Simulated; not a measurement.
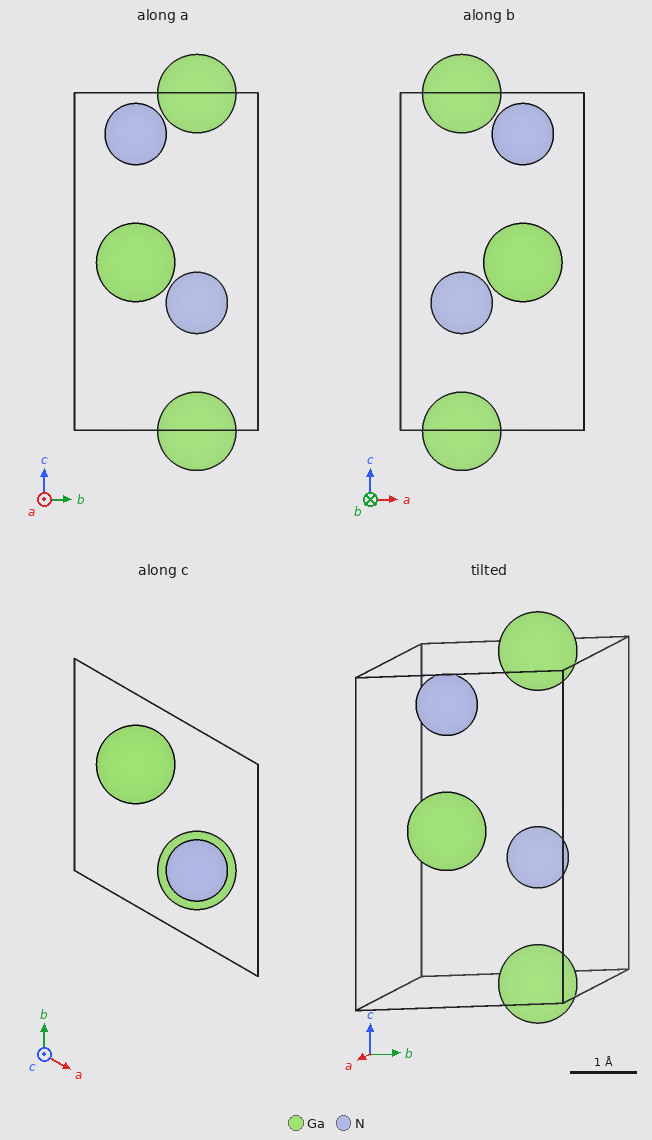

Crystal structure, spheres-only style, seen along the a axis, along the b axis, along the c axis and slightly off an axis. The conventional unit cell is outlined; an atom on or near a face, edge or corner is repeated at each equivalent position.

Lattice parameters: a = 3.2309 Å, b = 3.2309 Å, c = 5.1469 Å, α = 90.000°, β = 90.000°, γ = 120.000°.

Question: Write down what is shown as a CIF in P1 with every atom of the cell, with free fractional coordinates to two decimals.

Answer:
```cif
data_structure
_symmetry_space_group_name_H-M 'P 1'
_symmetry_Int_Tables_number 1
_cell_length_a 3.2309
_cell_length_b 3.2309
_cell_length_c 5.1469
_cell_angle_alpha 90.000
_cell_angle_beta 90.000
_cell_angle_gamma 120.000
_cell_volume 46.53
loop_
_atom_site_label
_atom_site_type_symbol
_atom_site_fract_x
_atom_site_fract_y
_atom_site_fract_z
_atom_site_occupancy
Ga1 Ga 0.3333 0.6667 0.00 1
Ga2 Ga 0.6667 0.3333 0.50 1
N1 N 0.3333 0.6667 0.38 1
N2 N 0.6667 0.3333 0.88 1
```

Starting structure: a structure type filled with these elements by a generator (whether the compound takes this form wasn't checked). The cell was then strained or its atoms displaced on purpose. It went into a calculation with the program.

At this level of theory the cell isn't at rest (stretched, at -4 GPa), so its distances can differ from those at equilibrium, the more so the softer the solid.

The r2SCAN single point behind this (4 atoms in its input) needed 4.5 s on 2 threads of Intel Xeon 6975P-C (Granite Rapids). Command: `dft run input.yaml --threads 2 --pin off --max-ram 2211MiB --backend cpu --events-out ev --progress --plain --runs-dir out`. The host was shared with other jobs. The program was a development build.
